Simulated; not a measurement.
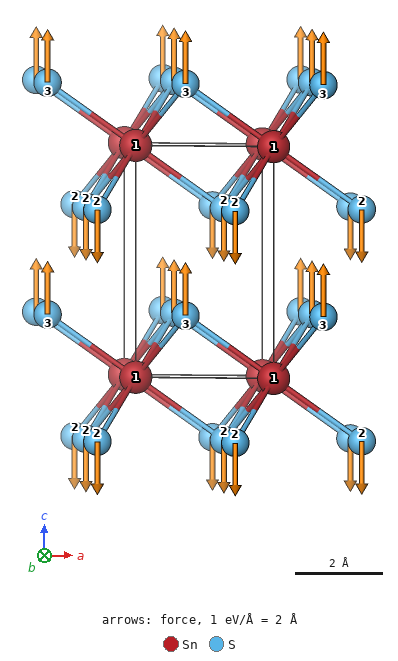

Starting geometry of a crystal of SnS2 (a generated structure, set up in P-3m1) with the computed forces as orange arrows. The picture is a ball-and-stick view of the cell of the calculation, seen from a free direction.

All numbers below come from DFT, PBE, plane-wave PAW, default files, scalar-relativistic. Settings: plane-wave cutoff 420 eV; k-point mesh 14 × 14 × 8; occupations fermi dirac; smearing width 0.02 eV; no spin polarisation; atoms relaxed in a fixed cell; force threshold 0.02 eV/Å; at most 60 steps.

**Is this structure relaxed? If not, where do the atoms go?**

It isn't relaxed: the largest force vector, on S atoms, is 0.62 eV/Å. The atoms end up moving mostly along the starting forces (cosine between the two patterns 1.00). The largest moves, 0.043 Å, are those of S2 and S3. S2 goes along −c. Sn stays in place. The cell stays as it was. Some distances before and after: Sn1–S2 2.503 → 2.527 Å. The space group stays P-3m1 (No. 164). The energy falls by 8.9 meV per atom in 2 accepted moves (3 points after the start). The largest force component goes from 0.62 to 0.008 eV/Å. 1 step only repeated the SCF at the same geometry. The run took 20 s on 1 thread of Intel(R) Xeon(R) 6975P-C (Granite Rapids), on a shared host, peak memory 0.55 GiB.
